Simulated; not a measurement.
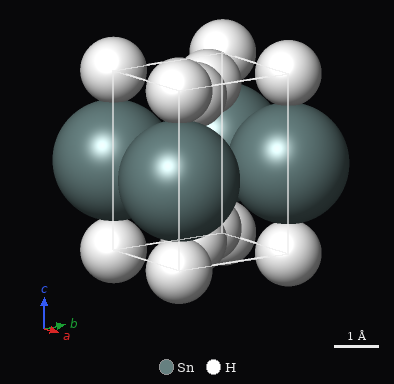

Space-filling drawing of the structure, looking slightly off an axis. The conventional unit cell is drawn as a box. Cell: a = 4.02 Å, b = 4.02 Å, c = 4.12 Å, α = 90.00°, β = 90.00°, γ = 120.00°.

Provenance: a structure type filled with these elements by a generator (whether the compound takes this form wasn't checked). Earlier steps of the study may have refined or changed the cell and positions. It was the input of a calculation with the program.

### Characterise what is shown.

The solid is SnH$_{5}$. The atoms follow space group P6/mmm (No. 191); the Bravais lattice is primitive hexagonal. Counting shared atoms by their share gives 1 Sn, 5 H, or 6 atoms. The Sn atoms are each bonded to two H in a linear arrangement at about 2.1 Å. H takes two kinds of site: 4h with one H at about 0.8 Å; 1a with two Sn in a linear arrangement at about 2.1 Å.

Results below were computed with DFT PBE, scalar-relativistic, plane waves, PAW; the settings were plane-wave cutoff 420 eV, a 12×12×10 k-point grid, Gaussian smearing of 0.1 eV, no spin polarisation.

### How large a gap does the method give, if there is one?

No gap: in this calculation bands cross the Fermi level.

### Predict the Bader charges.

Sn +0.54 e; H -0.30 to -0.06 e.

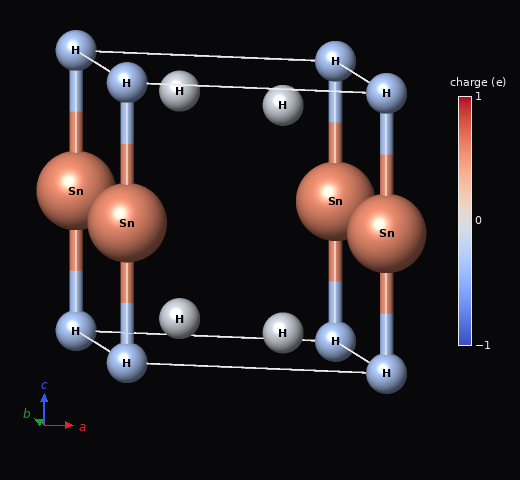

The atoms coloured by those charges. The run's cell of 6 atoms is drawn.

### Does this geometry sit at a stationary point of the energy?

Yes. All forces vanish to within 0.01 eV/Å. The pressure is 0.0 GPa, close to zero.
